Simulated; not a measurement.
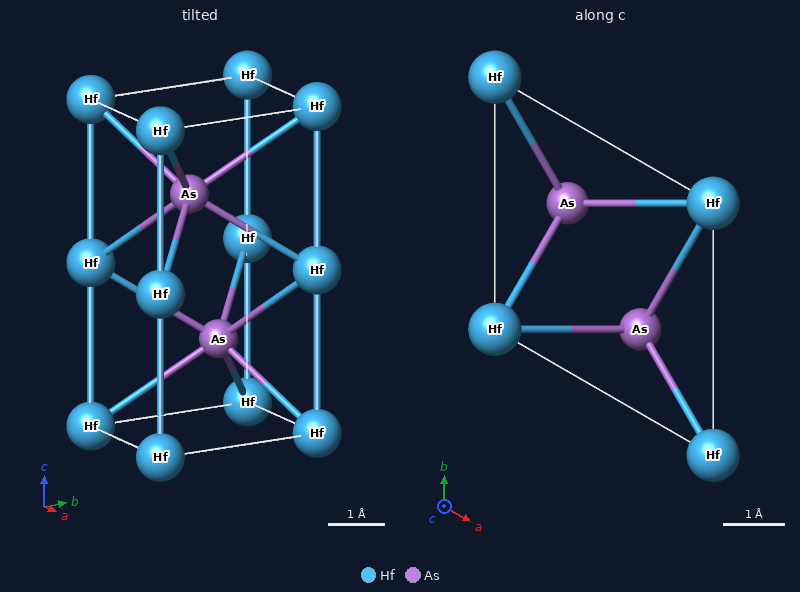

Crystal structure, ball-and-stick style, seen slightly off an axis and along the c axis. The parallelepiped is the conventional unit cell. Cell: a = 4.17 Å, b = 4.17 Å, c = 5.93 Å, α = 90.00°, β = 90.00°, γ = 120.00°.

Shown is a generated cell, made by putting these elements into a known structure type (the compound may or may not exist in this form), as it stood before any relaxation. The program was used for an electronic-structure calculation on it.

### Give a description of the structure.

Formula: HfAs. Its lattice is primitive hexagonal, its space group P6_3/mmc (No. 194). The structure is of the kind named nickel arsenide (NiAs) type. Cell content: 2 Hf, 2 As, that is 2 formula units. Hf sits among six As and two Hf in a distorted cubic arrangement (about 2.8 Å to As, 3.0 Å to Hf). Each As atom has six Hf in a distorted trigonal prismatic arrangement at about 2.8 Å around it. The bonds build a three-dimensional framework.

The calculation used DFT, PAW plane waves, PBE, spin-orbit, with E_cut = 420 eV, a 9×9×6 grid in reciprocal space, Fermi-Dirac smearing of 0.088 eV, no moments seeded, so the run stays non-magnetic, spinor wavefunctions.

### What is the electronic character?

A metal: bands cross the Fermi level.

### Give the Bader charge of each element.

Hf +1.42 e; As -1.42 e.

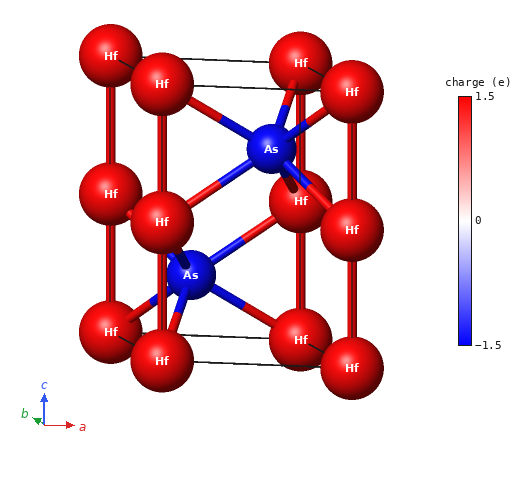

The atoms coloured by those charges. The run's cell of 4 atoms is drawn.

### Is this the optimised geometry for these settings?

No. All forces vanish to within 0.01 eV/Å. The pressure is -5.1 GPa. The stress isn't hydrostatic: its largest component is 10.0 GPa in size.

The run behind this (4 atoms in its input) needed 2.2 min of wall time on 2 threads (processor not recorded). The program was a development build.
